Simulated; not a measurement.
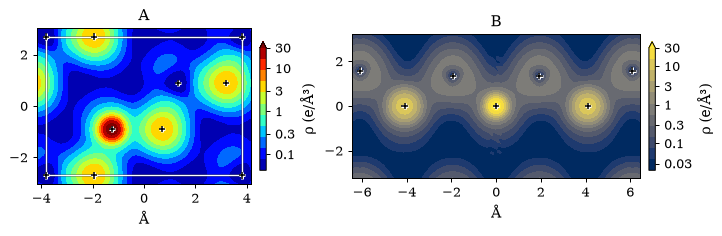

The valence charge density (pseudo) of 2 systems, each on a plane through atoms (crosses mark nuclei in the plane).

Computed with an electronic-structure code, DFT, PBE0, plane waves, PAW.

System 1: Al2GaN3, the (110) plane of the conventional cell. Space group P3m1; started from the ordered alloy on zincblende lattice prototype, which need not be the ambient phase.

```yaml
crystal:
  lattice:
    - [3.12028, 0.00000, 0.00000]
    - [-1.56014, 2.70224, 0.00000]
    - [0.00000, 0.00000, 7.64441]
  atoms:
    - { symbol: Al, position: [0.00000, 0.00000, 0.99738] }
    - { symbol: Al, position: [0.66667, 0.33333, 0.66882] }
    - { symbol: Ga, position: [0.33333, 0.66667, 0.33378] }
    - { symbol: N, position: [0.66667, 0.33333, 0.91666] }
    - { symbol: N, position: [0.33333, 0.66667, 0.58969] }
    - { symbol: N, position: [0.00000, 0.00000, 0.24366] }
```

System 2: In2GaP3, the (100) plane of the conventional cell. Space group Imm2; started from the ordered alloy on zincblende lattice prototype, which need not be the ambient phase.

Match each panel to its system.

Answer. Panel A is system 1, Al2GaN3: the plane holds Al, Ga and N. Al–N (1.88 Å): ρ at the midpoint is about 0.72 e/Å³. Panel B is system 2, In2GaP3: the plane holds Ga, P and In. Ga–P (2.36 Å): ρ at the midpoint is about 0.55 e/Å³.

Time and hardware: of two timed runs behind this (PBE0 single point; inputs of 6 atoms), the shorter needed 42 s of wall time and the longer 2.2 min, on 4 threads of Arm Neoverse V1 or Arm Neoverse V2. Launch command: `dft run input.yaml --threads 4 --pin off --max-ram 6451MiB --backend cpu --events-out ev --progress --plain --runs-dir out`. The hosts were shared, so the times are rough. The program was a development build.
